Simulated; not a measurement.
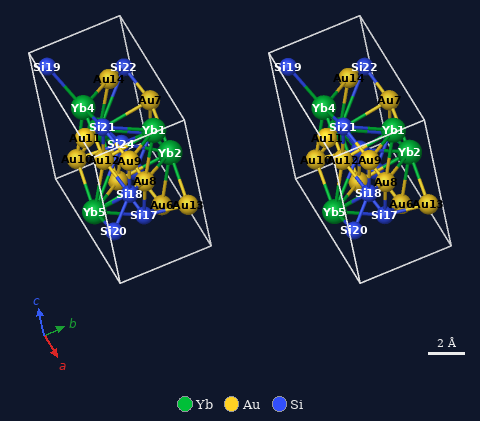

Two geometries of a defect cell of composition Yb5Si9Au10, drawn at one scale. One is the start of a relaxation, the other its converged end. Style: ball-and-stick. Shown: the cell of the calculation (origin shifted), from a free direction.

Method: DFT PBE, scalar-relativistic, plane waves, PAW. (plane-wave cutoff 420 eV; k-point mesh 3 × 3 × 3; occupations gaussian; smearing width 0.05 eV; no spin polarisation; atoms relaxed in a fixed cell; force threshold 0.03 eV/Å; at most 40 steps)

Q: Which of the two is the end point?

A: The left one is the relaxed one. Atoms near the defect were shaken at random by about 0.03 Å in each direction, so part of the fall in energy undoes that. After 3 geometry steps the energy has fallen by 0.279 eV per cell of the calculation. Largest force component: 0.8 eV/Å at the start, 0.013 eV/Å at the end. The atom that moves furthest is a Si atom (0.34 Å along [−1 3 3]). By element the largest moves are Si 0.34 Å, Au 0.17 Å, Yb 0.04 Å. The cell stays as it was. Some distances before and after: Si–Yb 3.862 → 4.215 Å, Au–Si 2.499 → 2.660 Å, Au–Si 2.544 → 2.659 Å, Si–Yb 3.319 → 3.208 Å.

Limits of the set-up: 4f states are treated without a Hubbard U.

Timing: the PBE relaxation behind this (24 atoms in its input) took 3.4 min of wall time on 8 threads of Arm Neoverse V1, with a peak memory of 4.2 GiB. Command: `dft run input.yaml --threads 8 --pin off --max-ram 14336MiB --backend cpu --events-out ev --progress --plain --runs-dir out`. The host was shared, and the program was a development build.
